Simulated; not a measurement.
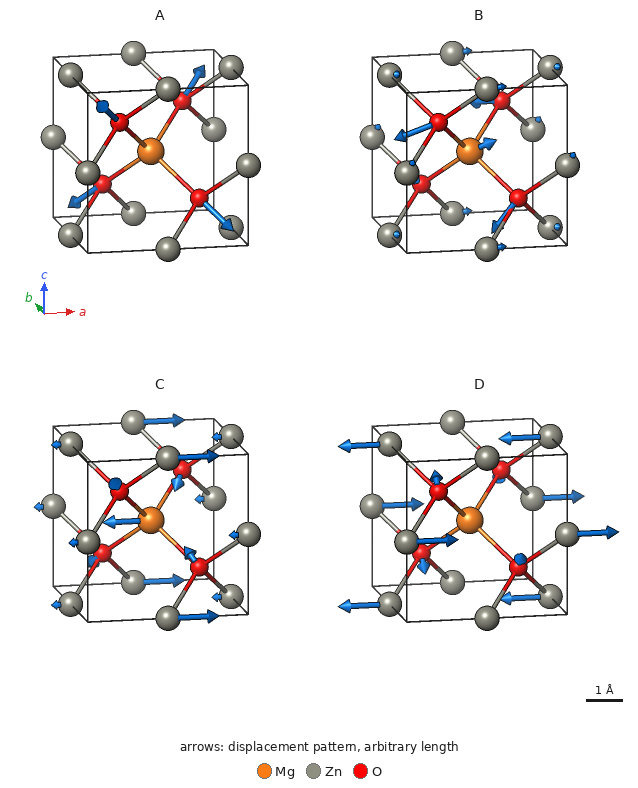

Four optical modes of solid MgZn$_{3}$O$_{4}$ (a generated structure) at the zone centre, in no order (one member of each degenerate set). The blue arrows give the relative displacements of the atoms. A ball-and-stick model of the cell of the calculation, seen slightly off an axis.

The calculation used DFT PBE, scalar-relativistic, plane waves, PAW. (plane-wave cutoff 420 eV; k-point mesh 6 × 6 × 6; occupations fixed; no spin polarisation)

Frequencies are those without the non-analytic (LO–TO) term.

Q: Rank the modes by frequency, softest first.

A: D (130 cm⁻¹), C (159 cm⁻¹), B (385 cm⁻¹), A (511 cm⁻¹). D, T₁: The Mg atoms stay at rest; atoms of one kind move against one another, with no net shift of any sublattice; it mainly bends the Mg–O, O–Zn bonds; the kinetic energy is shared as Zn 92 %, O 8 %. C, T₂: It mainly bends the Mg–O, O–Zn bonds; the kinetic energy is shared as Zn 68 %, Mg 18 %, O 14 %. B, T₂: The kinetic energy is shared as O 78 %, Zn 11 %, Mg 11 %. A, A₁: The Mg and Zn atoms stay at rest; atoms of one kind move against one another, with no net shift of their sublattice; it stretches short Mg–O bonds (1.98 Å).

Time and hardware: the PBE phonon run behind this took 33 min on one thread of Intel Xeon at 2.5 GHz (Skylake/Cascade Lake), with a peak memory of 1.9 GiB. Launch command: `dft run input.yaml --threads 1 --pin off --max-ram 2560MiB --backend cpu --events-out ev --progress --plain --runs-dir out`. The host was shared, so the time is rough. The program was a development build.
